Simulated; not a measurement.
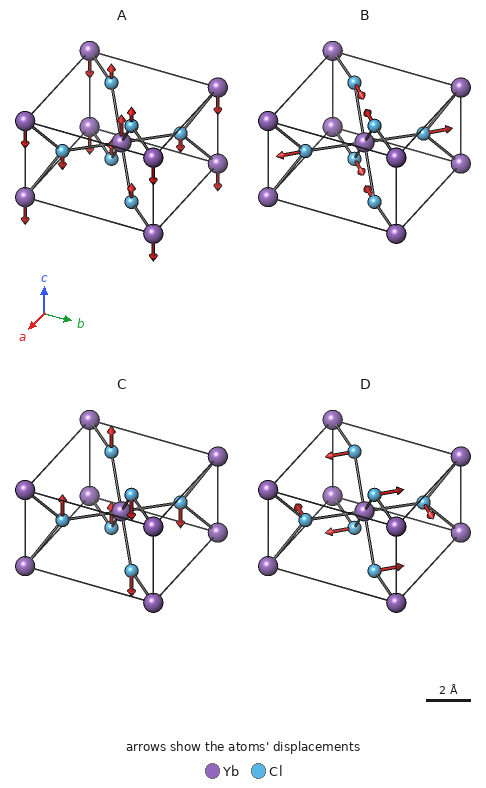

Four optical modes of crystalline YbCl2 (a generated structure) at the zone centre, in no order. Displacements are drawn as red arrows; their common scale and sign are arbitrary. A ball-and-stick model of the cell of the calculation, seen from a free direction.

The calculation used DFT PBE, scalar-relativistic, plane waves, PAW. Settings: plane-wave cutoff 420 eV; k-point mesh 4 × 4 × 8; occupations fixed; no spin polarisation.

Frequencies are those without the non-analytic (LO–TO) term.

> Rank the modes by frequency, softest first.

A (43 cm⁻¹), D (104 cm⁻¹), C (155 cm⁻¹), B (204 cm⁻¹). A, A_u: All motion is along c; atoms of one kind move against one another, with no net shift of any sublattice; it mainly bends the Cl–Yb bonds; the kinetic energy is shared as Yb 84 %, Cl 16 %. D, B₁g: The Yb atoms stay at rest; atoms of one kind move against one another, with no net shift of their sublattice; it mainly bends the Cl–Yb bonds. C, B₂g: The Yb atoms stay at rest; all motion is along c; atoms of one kind move against one another, with no net shift of their sublattice; it stretches short Cl–Yb bonds (2.77 Å). B, A_g: The Yb atoms stay at rest; atoms of one kind move against one another, with no net shift of their sublattice; of the bonds it mainly stretches Cl–Yb, some lengthening while others shorten.

Limits of the set-up: 4f states are treated without a Hubbard U.

The PBE phonon run behind this took 5.9 min of wall time on 4 threads of Arm Neoverse V1, with a peak memory of 2.6 GiB. The command was `dft run input.yaml --threads 4 --pin off --max-ram 8192MiB --backend cpu --events-out ev --progress --plain --runs-dir out`. The host was shared with other jobs. The program was a development build.
